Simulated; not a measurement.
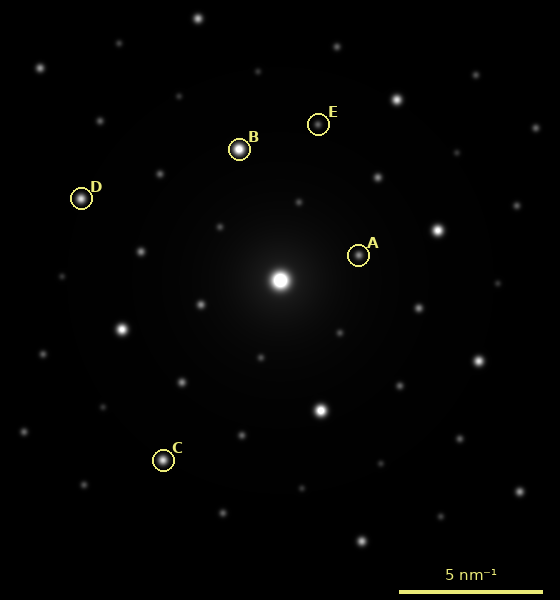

Simulated selected-area electron diffraction pattern (200 kV, kinematic approximation, thin crystal, B = 1 Å² for all atoms). The zone axis points towards the electron source and the pattern is seen from the source side.

RbTbSe₂, space group R-3m (No. 166), a = 4.17 Å, c = 23.37 Å (hexagonal axes). Structure: coordinates from a relaxation at fixed volume with the program, DFT PBEsol, scalar-relativistic, plane waves, PAW.

```
Rb Tb Se
1.0
     4.16643    0.00000    0.00000
    -2.08322    3.60824    0.00000
     0.00000    0.00000   23.37055
Rb Tb Se
3 3 6
Direct
  0.66667 0.33333 0.83333
  0.33333 0.66667 0.16667
  0.00000 0.00000 0.50000
  0.00000 0.00000 0.00000
  0.66667 0.33333 0.33333
  0.33333 0.66667 0.66667
  0.33333 0.66667 0.93382
  0.00000 0.00000 0.73284
  0.00000 0.00000 0.26716
  0.66667 0.33333 0.06618
  0.66667 0.33333 0.60049
  0.33333 0.66667 0.39951
```

Spot A is indexed -1 0 2 and spot B 1 -2 0.

Give hkl for C, D, E.

C = −2A − B = 1 2 -4 (d = 1.328 Å). D = −2A + B = 3 -2 -4 (d = 1.328 Å). E = A + B = 0 -2 2 (d = 1.783 Å).

Which zone axis is this?

The cross product of A and B is parallel to [211]; every spot obeys hu + kv + lw = 0.

The PBEsol fixed-volume relaxation behind this (4 atoms in its input) took 78 s of wall time on 4 threads (processor not recorded). The program was a development build.
